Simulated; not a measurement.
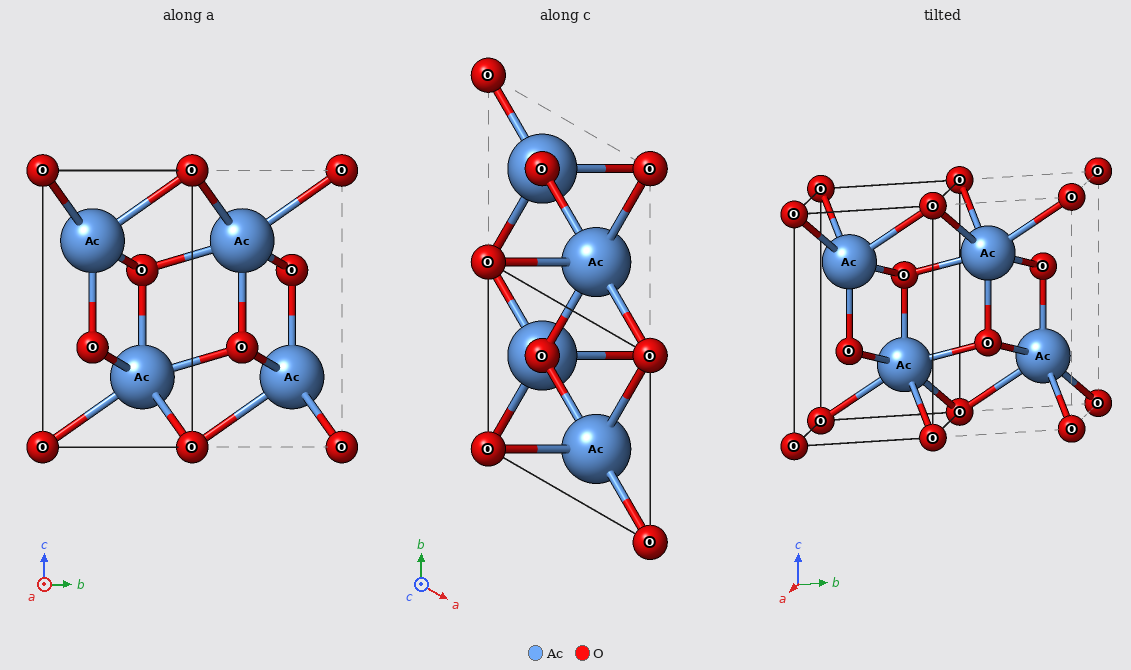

Ball-and-stick drawing of the structure, looking along the a axis, along the c axis and slightly off an axis. One conventional unit cell is drawn solid; the view covers 1×2×1 cells.

Summary of the structure:

This is Ac$_{2}$O$_{3}$. It belongs to space group P-3m1 (No. 164) and has a primitive hexagonal lattice. The cell comprises 1 formula unit: 2 Ac, 3 O. Each Ac atom is coordinated by seven O. O takes two kinds of site: 1a with six Ac in an octahedral arrangement; 2d with four Ac in a tetrahedral arrangement. The bonds build a three-dimensional framework.

It goes back to a structure type known for this compound. It was relaxed with DFT PBEsol, scalar-relativistic, plane waves, PAW under a constraint or pressure on the cell, so some stress remains.

At this level of theory the cell isn't at rest (stretched, at -9 GPa), so its distances can differ from those at equilibrium, the more so the softer the solid.

Timing: a run of the PBEsol fixed-volume relaxation behind this (5 atoms in its input) took 15 s of wall time on 4 threads of Arm Neoverse V2, with a peak memory of 0.76 GiB. The host was shared, so the time is rough. The program was a development build.
